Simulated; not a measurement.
```yaml
crystal:
  lattice:
    - [2.65000, 0.00000, 0.00000]
    - [0.00000, 2.65000, 0.00000]
    - [0.00000, 0.00000, 2.65000]
  atoms:
    - { symbol: Mn, position: [0.00000, 0.00000, 0.00000] }
    - { symbol: Mn, position: [0.50000, 0.50000, 0.50000] }
```

Space group Im-3m; set up as Mn, bcc; a generated structure, not necessarily the stable one; changed on purpose from its base cell (volume × 0.92); computed pressure about 33 GPa in this cell; the program warned that a starting moment wasn't kept; spin-polarised, but the moments vanished.

Computed with DFT, LDA (PW92), plane waves (420 eV) with PAW, scalar-relativistic.

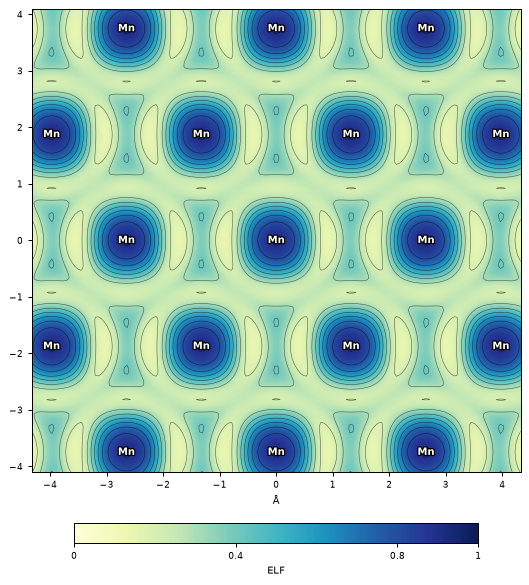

Mn. ELF on the (011̄) plane of the conventional cell.

In a PAW calculation such maps are meaningful between the atoms, not at the nuclei.

> Read the bonding off the picture.

The plane passes through Mn nuclei.
Mn–Mn (2.29 Å): the ELF is about 0.25 at the midpoint (no shared electron pair shows on this line).
The features right at Mn lie inside the PAW spheres, where the map follows smoothed inner orbitals and isn't to be read closely.

Cost: the run behind this (2 atoms in its input) needed 2.6 s on 2 threads (processor not recorded). The program was a development build.
